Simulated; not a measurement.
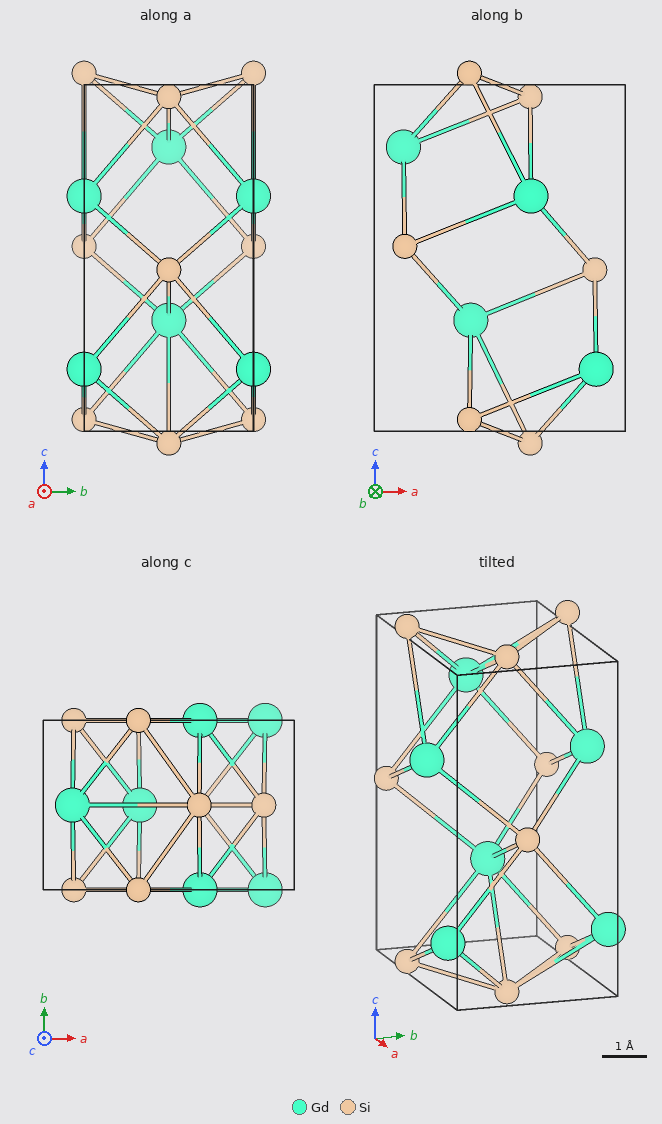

Ball-and-stick representation of a periodic structure, projected along the a axis, along the b axis, along the c axis and slightly off an axis. The edges of the conventional unit cell are marked.

Lattice parameters: a = 5.756 Å, b = 3.888 Å, c = 7.951 Å, α = 90.00°, β = 90.00°, γ = 90.00°. Put a along x and b in the xy plane.

> Transcribe the picture into a POSCAR file, with free fractional coordinates to two decimals.

```
Gd Si
1.0
     5.756    0.000    0.000
     0.000    3.888    0.000
     0.000    0.000    7.951
Gd Si
4 4
Direct
  0.12 0.50 0.82
  0.38 0.50 0.32
  0.88 0.00 0.18
  0.62 0.00 0.68
  0.62 0.50 0.97
  0.88 0.50 0.47
  0.38 0.00 0.03
  0.12 0.00 0.53
```

Source of the structure: a structure type known for this compound. The cell was then strained or its atoms displaced on purpose. It was run through an electronic-structure code as a DFT input.

The r2SCAN single point behind this (8 atoms in its input) took 99 s (wall time) on 4 threads of Intel Xeon 6975P-C (Granite Rapids), with a peak memory of 2 GiB. The host was shared, and the program was a development build.
